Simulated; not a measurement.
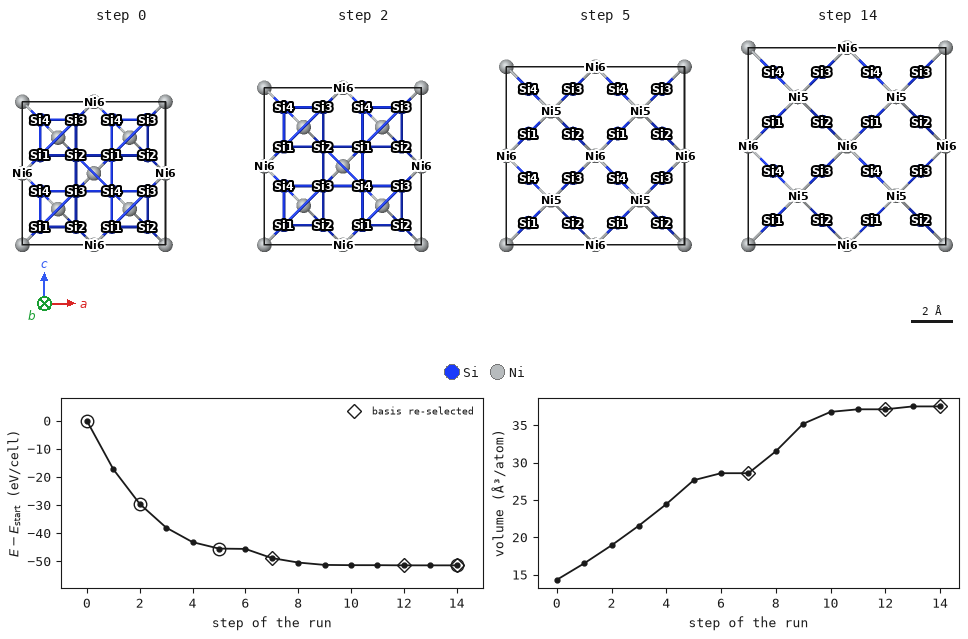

Frames of a relaxation of crystalline Si$_{2}$Ni (a generated structure, set up in Fd-3m) (coarse preliminary run), marked on the history of the run. The picture is a ball-and-stick view of the conventional cell (4 times the calculation's cell), seen along the b axis. Lengths and directions refer to the drawn axes.

Computed with an electronic-structure code, DFT PBE, scalar-relativistic, plane waves, PAW.

Input file:
```yaml
crystal:
  lattice:
    - [0.0, 3.50289229, 3.50289229]
    - [3.50289229, 0.0, 3.50289229]
    - [3.50289229, 3.50289229, 0.0]
  atoms:
    - { symbol: Si, position: [0.625, 0.625, 0.625] }
    - { symbol: Si, position: [0.625, 0.625, 0.125] }
    - { symbol: Si, position: [0.625, 0.125, 0.625] }
    - { symbol: Si, position: [0.125, 0.625, 0.625] }
    - { symbol: Ni, position: [0.75, 0.75, 0.75], spin: 2.0 }
    - { symbol: Ni, position: [0.5, 0.5, 0.5], spin: 2.0 }
basis:
  ecutwfc: 420
kpoints:
  mp_grid: { grid: [4, 4, 4] }
hamiltonian:
  xc: pbe
scf:
  occupations: { method: gaussian, width: 0.1 }
  lower_state_search: "off"
output:
  forces: true
  stress: true
  eigenvalues: true
  populations: true
magnetization:
  spin_polarized: true
relax:
  adjacent_minimum: "off"
  f_tol: 0.04
  max_steps: 70
  cell: { stress_tol: 0.4 }
```

Launched with:
```bash
dft run input.yaml --threads 1 --pin off --max-ram 2560MiB --backend cpu --events-out ev --progress --plain --runs-dir out
```

### Describe the path.

After 11 accepted moves (14 points after the start) the energy has fallen by 51.416 eV per cell of the calculation. All forces vanish by symmetry, so only the cell relaxes. Pressure: 256.08 GPa at the start and 0.05 GPa at the end. At 3 points the geometry stayed and the basis and grid were re-selected for the new cell (energy shift of 3.261 eV per cell of the calculation at most each time). The atoms keep their places relative to the cell (all moves are under 0.005 Å). Cell: a = b = c 7.006 → 9.656 Å (+37.8 %). Volume +161.9 %. Some distances before and after: Si1–Si2 2.477 → 3.414 Å, Si1–Ni5 1.517 → 2.091 Å. The space group stays Fd-3m (No. 227). The program noted that the starting moments weren't kept. Energy changes below include the shifts from bases selected anew. From step 0 to 2: volume +32.2 %, energy −29.560 eV per cell of the calculation. From step 2 to 5: volume +46.0 %, energy −15.892 eV per cell of the calculation. From step 5 to 14: volume +35.7 %, energy −5.964 eV per cell of the calculation.

```csv
step,"E − E(0), meV/atom","pressure, GPa","volume, Å³/atom",note
0,0.00,256.08,14.327,
1,-2870.96,169.21,16.526,
2,-4926.65,108.52,18.940,
3,-6330.72,65.26,21.577,
4,-7192.91,33.04,24.449,
5,-7575.34,6.63,27.648,
6,-7593.93,-0.03,28.586,
7,-8137.42,19.50,28.586,"same geometry, new basis"
8,-8402.58,10.23,31.519,
9,-8543.37,2.77,35.198,
10,-8558.42,0.46,36.788,
11,-8558.80,0.01,37.132,
12,-8568.65,0.47,37.132,"same geometry, new basis"
13,-8569.23,0.05,37.519,
14,-8569.27,0.05,37.519,"same geometry, new basis"
```

Run time: the PBE cell relaxation behind this (6 atoms in its input) needed 3.9 min (wall time) on one thread of Intel Xeon at 2.5 GHz (Skylake/Cascade Lake), with a peak memory of 0.57 GiB. The host was shared with other jobs. The program was a development build.
